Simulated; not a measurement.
## Single-point calculation, with input and output: BaZrO$_{3}$

- system: BaZrO$_{3}$ (Pm-3m, 5 atoms in the cell)
- method: DFT, PBE, plane waves, PAW, no spin polarisation

The structure was built on a prototype by a generator; it need not be a known phase. The geometry comes from this level: r2SCAN.

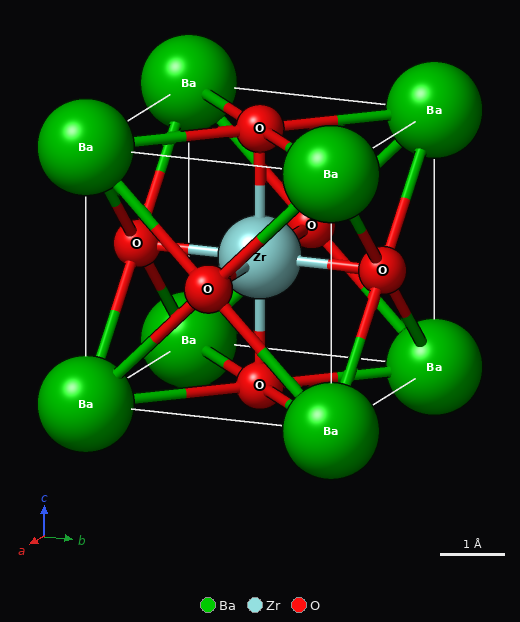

Figure 1. The structure (ball-and-stick view of the cell of the calculation, seen slightly off an axis). An atom can appear more than once, as a periodic image.

## Results in brief

| quantity | value |
| --- | --- |
| outcome | converged |
| space group (tolerance 0.01 Å) | Pm-3m (221) |
| electrons treated | 40 |
| free energy | −11844.6764 eV |
| Fermi energy | 9.702 eV |
| gap on the k-point mesh | 3.21 eV |
| pressure | 2.43 GPa |
| largest force (length of the vector) | under 0.001 eV/Å |
| hardware | 4 threads of Arm Neoverse V1, 112 GiB of memory available, shared host |
| wall time | 0.61 s (CPU time 1.9 s) |
| peak memory | 0.36 GiB |

## The input
```yaml
crystal:
  lattice:
    - [4.2053548701, 0.0, 0.0]
    - [0.0, 4.2053548701, 0.0]
    - [0.0, 0.0, 4.2053548701]
  atoms:
    - { symbol: Ba, position: [0.0, 0.0, 0.0] }
    - { symbol: Zr, position: [0.5, 0.5, 0.5] }
    - { symbol: O, position: [0.5, 0.5, 0.0] }
    - { symbol: O, position: [0.5, 0.0, 0.5] }
    - { symbol: O, position: [0.0, 0.5, 0.5] }
kpoints:
  mp_grid: { grid: [4, 4, 4] }
hamiltonian:
  xc: pbe
scf:
  occupations: { method: fixed }
  n_extra_bands: 5
output:
  forces: true
  stress: true
  eigenvalues: true
```

Command:
```bash
dft run input.yaml --threads 4 --pin off --max-ram 4608MiB --backend cpu --events-out ev --progress --plain --runs-dir out
```

## Log
```
scf.n_extra_bands = 5 over 20 filled bands (N_el = 40.0): the run solves 25 bands
Engine: dft, aarch64-unknown-linux-gnu
Pseudopotentials: kind: paw
Pseudopotential: Ba, paw, valence charge 10, recommended cutoff 420 eV (normal), Ba.paw
Pseudopotential: Zr, paw, valence charge 12, recommended cutoff 420 eV (normal), Zr.paw
Pseudopotential: O, paw, valence charge 6, recommended cutoff 420 eV (normal), O.paw
Functional definition: PBE
  parameter kappa = 0.804
  parameter beta = 0.06672455060314922
  exchange = pbe_x(kappa = kappa, mu = beta*pi^2/3)
  correlation = pbe_c(beta = beta)
Crystal: 5 atoms, lattice volume = 74.372 Å³
Basis set: ecut = 420 eV, 1419 PW (Γ), exchange–correlation on 60×60×60 points (8 copies of the dense FFT grid, shifted against one another)
Bands: 25, of which v1, the nominal top of the filled ones, is band 20 counted from 1 (19 counted from 0)
Symmetry: 48 space group operations
Space group: Pm-3m (ITA 221), of the structure as read, at distance tolerance 4.2e-5 Å
k-points: 10 of 64
Non-local potential: Ba, projectors of the file, l = 0: 3, l = 1: 2, l = 2: 2, l = 3: 2
Non-local potential: Zr, projectors of the file, l = 0: 3, l = 1: 2, l = 2: 2, l = 3: 2
Non-local potential: O, projectors of the file, l = 0: 2, l = 1: 2, l = 2: 1
PAW form: soft (Blöchl's): semilocal exchange-correlation on the pseudo side does not see the compensation charge
PAW one-centre angular grid: Ba, 194 points (default); XC on 64 Gauss nodes
PAW one-centre angular grid: Zr, 590 points (default); XC on 64 Gauss nodes
PAW one-centre angular grid: O, 110 points (default); XC on 64 Gauss nodes
Initial density: superposition of atomic densities (neutral atoms: chi_scale 0, normalization atom), corrected by the library's trained network
Initial wavefunctions: pseudopotential atomic-orbital guess
Functional: x = pbe(κ = 0.804, μ = 0.2195149727645171), c = pbe(β = 0.06672455060314922)
SCF iter   1: F=—  HF=-11844.676211 eV  |F-HF|=—  |Δ(HF+E_count)|=         —  Δρ=6.53e-4  dr2=8.98e-5  ethr=1.77e-3  ⟨swp⟩=4.3  Hψ=1072  notcnv=0  defer=21
preconditioner: auto → Resta (q_TF=auto, 2.460 Å⁻¹)  ε∞=3.7  [insulator: Δε(μ)=3.204 eV  Ē_g=16.110 eV  n_scr=18 (ndim 8)  ℏωp=26.5 eV  f_vac=0.000  ε∞_Penn≈3.7]
SCF iter   2: F=—  HF=-11844.676235 eV  |F-HF|=—  |Δ(HF+E_count)|=   2.37e-5  Δρ=4.14e-4  dr2=5.54e-5  ethr=2.25e-7  ⟨swp⟩=3.0  Hψ=612  notcnv=0  defer=27
SCF iter   3: F=—  HF=-11844.676343 eV  |F-HF|=—  |Δ(HF+E_count)|=   1.08e-4  Δρ=2.33e-4  dr2=2.49e-5  ethr=1.38e-7  ⟨swp⟩=2.0  Hψ=390  notcnv=0  defer=27
SCF iter   4: F=—  HF=-11844.676351 eV  |F-HF|=—  |Δ(HF+E_count)|=   7.83e-6  Δρ=6.36e-5  dr2=1.21e-6  ethr=6.22e-8  ⟨swp⟩=2.0  Hψ=333  notcnv=0  defer=27
iter 5 did not close the SCF: its close was put off for the readings that it lacked (scf_convergence_deferred on its scf_iter line)
SCF iter   5: F=-11844.676353 eV  HF=-11844.676353 eV  |F-HF|=2.07e-8  |Δ(HF+E_count)|=   2.69e-6  Δρ=1.30e-5  dr2=8.72e-8  ethr=3.04e-9  ⟨swp⟩=2.4  Hψ=451  notcnv=0  defer=27
SCF iter   6: F=-11844.676353 eV  HF=-11844.676353 eV  |F-HF|=9.39e-10  |Δ(HF+E_count)|=   2.45e-8  Δρ=1.93e-6  dr2=3.00e-9  ethr=2.18e-10  ⟨swp⟩=9.0  Hψ=1465  notcnv=0
SCF 1 converged in 6 iterations: F = -11844.676353 eV  dr2 = 3.00e-9
  greatest PAW one-centre occupation: 0.995 electrons in one spin orbital (limit 2), on the Zr atom at site 1 (counted from 0), in its partial waves of l = 0
SCF converged after 6 iterations
Free energy (F): -11844.676353 eV
Harris-Foulkes:  -11844.676353 eV  (|F-HF|=9.39e-10)
Internal energy: -11844.676353 eV  (E = F + TS)
E sigma→0 (E₀):  -11844.676353 eV
Fermi energy:    9.702124 eV
--- Per-component energies (eV) ---
  E_band       = -96.639994
  E_kinetic    = 1032.766598
  E_local      = -1951.484735  (includes V_loc(G=0)·N_el)
  E_nonlocal   = 275.886983
  E_hartree    = 691.214532
  E_xc         = -555.965423
  E_vxc        = -615.323396  (∫ρ·V_xc dr)
  E_paw        = -8652.302044  (= ΣΔE_a)
  E_vpaw       = -220.920677  (= ΣTr[D̂ρ^β])
  E_aug_tail   = 0.007378  (compensation charges beyond the density's cutoff)
  E_ewald      = -2684.799642
  E_smearing   = -0.000000  (= −TS)
  E_closure    = -0.000000  (closes the sum)
  Σ components = -11844.676353   (vs F -11844.676353, Δ=0.00e0)
--- Forces (eV/Å), atoms counted from 1 ---
  atom   1  Ba    -0.00000000     0.00000000    -0.00000000
  atom   2  Zr     0.00000000     0.00000000    -0.00000000
  atom   3  O      0.00000000     0.00000000     0.00000000
  atom   4  O      0.00000000    -0.00000000     0.00000000
  atom   5  O      0.00000000    -0.00000000     0.00000000
  max |Σ_I F_I| component: 1.05e-28 eV/Å
--- Stress (GPa, compression-positive) ---
        2.431575       0.000000       0.000000
        0.000000       2.431575       0.000000
        0.000000       0.000000       2.431575
  P = ⅓ Tr σ = 2.4316 GPa (24.316 kbar)
--- Band table (eV; the first three rows and the last of 10) ---
  k-point 0: bands = ["-37.3509", "-15.5058", "-15.5018", "-15.5018", "-15.5018", "-6.6188", "-6.3368", "-6.3368", "-0.6495", "-0.6495", "-0.6495", "8.2583", "8.2583", "8.2583", "8.7184", "8.7184", "8.7184", "9.4944", "9.4944", "9.4944", "12.9126", "12.9126", "12.9126", "14.4357", "14.4357"]
  k-point 1: bands = ["-37.3495", "-15.7223", "-15.4984", "-15.4984", "-15.3749", "-6.6674", "-6.3262", "-5.9308", "-0.6155", "-0.6155", "-0.5550", "7.2727", "8.0772", "8.0772", "8.2881", "8.2881", "8.3784", "8.4602", "9.3458", "9.3458", "13.0780", "14.0788", "14.0788", "15.2601", "15.3147"]
  k-point 2: bands = ["-37.3480", "-15.8520", "-15.4951", "-15.4951", "-15.3288", "-6.7779", "-6.3156", "-5.4162", "-0.5809", "-0.5809", "-0.4618", "6.0949", "7.8408", "7.8408", "7.9637", "7.9954", "7.9954", "8.0884", "9.2613", "9.2613", "13.2717", "15.3508", "15.3508", "16.1774", "16.4204"]
  k-point 9: bands = ["-37.3423", "-15.7221", "-15.7221", "-15.7221", "-15.3811", "-5.4358", "-5.4358", "-5.4358", "-1.1238", "-1.1238", "-1.1238", "6.0229", "6.0229", "6.2382", "7.2130", "7.2130", "7.2130", "9.7021", "9.7021", "9.7021", "15.7294", "15.7294", "15.7294", "16.6085", "16.6085"]
```

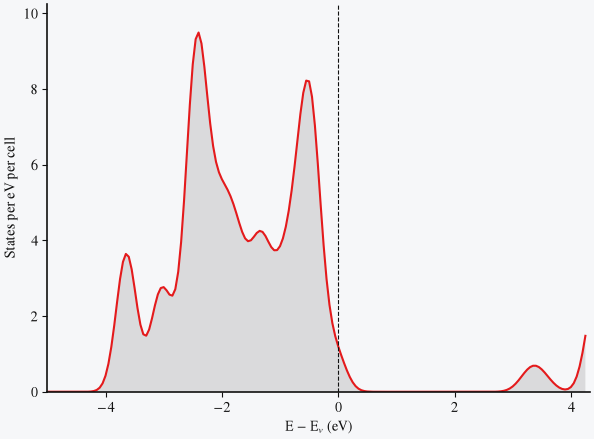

Figure 2. Density of states (the curve is built from the levels of the k mesh with Gaussians 0.4 eV wide, which also blur the band edges), with energies from the valence-band top. There is a gap of 3.21 eV on the k-point mesh. Small ripples come from the finite k-point mesh.
